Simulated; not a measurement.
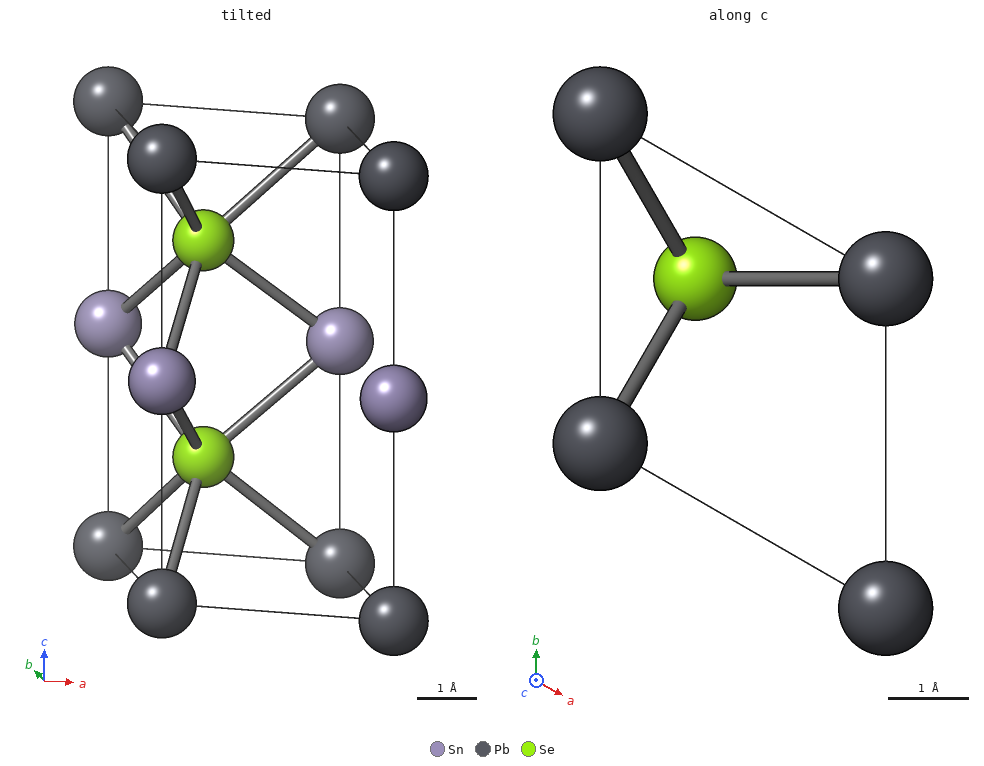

The crystal in a ball-and-stick representation, seen slightly off an axis and along the c axis. One conventional unit cell is framed, with atoms on its boundary repeated. Cell: a = 4.15 Å, b = 4.15 Å, c = 7.84 Å, α = 90.00°, β = 90.00°, γ = 120.00°.

Starting structure: a structure type filled with these elements by a generator (whether the compound takes this form wasn't checked). Earlier steps of the study, as a rule a relaxation of our own, may have changed the cell and positions, so they can lie some per cent off the listed ones. It went into a calculation with the program.

### Characterise what is shown.

Its composition is SnPbSe₂. Its lattice is primitive hexagonal, its space group P-6m2 (No. 187). In the cell are 1 Sn, 1 Pb, 2 Se, which makes 1 formula unit. Around each Sn lie six Se in a trigonal prismatic arrangement at about 3.1 Å. The coordination shell of Pb holds six Se in a trigonal prismatic arrangement at about 3.1 Å. Se is surrounded by three Sn and three Pb in a trigonal prismatic arrangement (about 3.1 Å to Sn, 3.1 Å to Pb). The bonds build a three-dimensional framework.

Run with DFT PBE, scalar-relativistic, plane waves, PAW and these settings: a cutoff energy of 420 eV, a 12×12×6 sampling of the Brillouin zone, Gaussian smearing of 0.1 eV, no spin polarisation.

### What does the calculation say: metal or gapped?

A metal: bands cross the Fermi level.

### What net charge does each kind of atom have (Bader)?

Sn +0.86 e; Pb +0.82 e; Se -0.84 e.

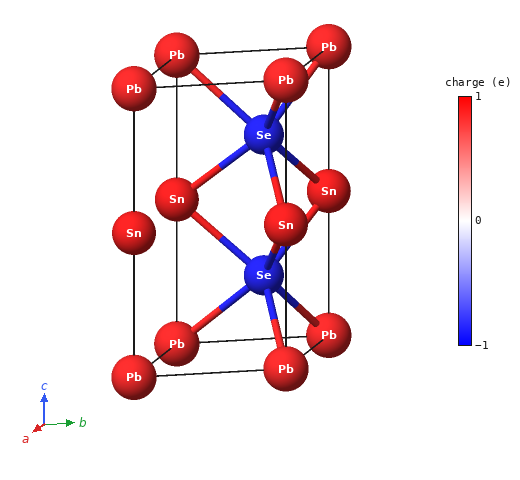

The atoms coloured by those charges. The run's cell of 4 atoms is drawn.

### Can this geometry be taken as optimised?

Yes. All forces vanish to within 0.01 eV/Å. The pressure is 0.0 GPa, close to zero.

Time and hardware: the PBE single point behind this (4 atoms in its input) needed 4.1 min of wall time on one thread of Arm Neoverse N1, with a peak memory of 0.67 GiB. Command: `dft run input.yaml --threads 1 --pin off --max-ram 2560MiB --backend cpu --events-out ev --progress --plain --runs-dir out`. The host was shared, and the program was a development build.
